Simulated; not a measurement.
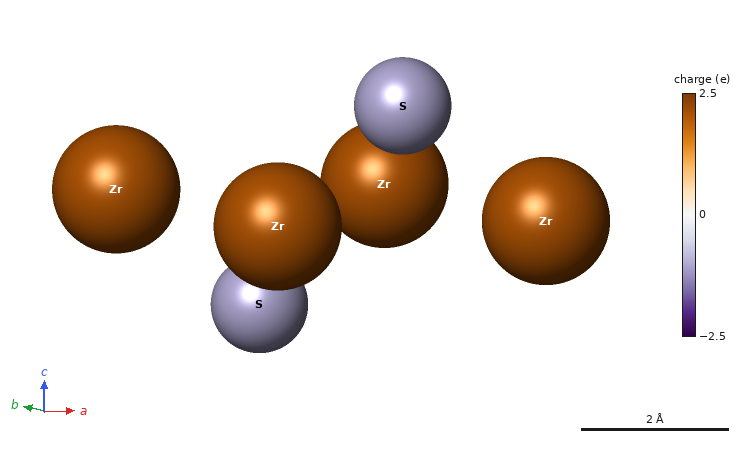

This spheres-only model is shown from the side at a slight tilt. The cell isn't outlined and the vacuum is left out. The atoms of this ZrS2 cell are coloured by their Bader charge.

Calculation details: DFT PBE, scalar-relativistic, plane waves, PAW; 420 eV cutoff, a 12×12×1 mesh of k-points, Gaussian smearing of 0.02 eV, no spin polarisation.

**Who donates electrons here and who accepts them?**

Most positive: Zr; most negative: S. Charges: about Zr +2.1 e; S -1.0 e.

The model was built from a structure type filled with these elements by a generator (whether the compound takes this form wasn't checked). Earlier steps of the study, as a rule a relaxation of our own, may have changed the cell and positions, so they can lie some per cent off the listed ones. It was run through an electronic-structure code as a DFT input.

The PBE single point behind this (3 atoms in its input) took 92 s of wall time on one thread of Arm Neoverse N1, with a peak memory of 0.51 GiB. The host was shared, and the program was a development build.
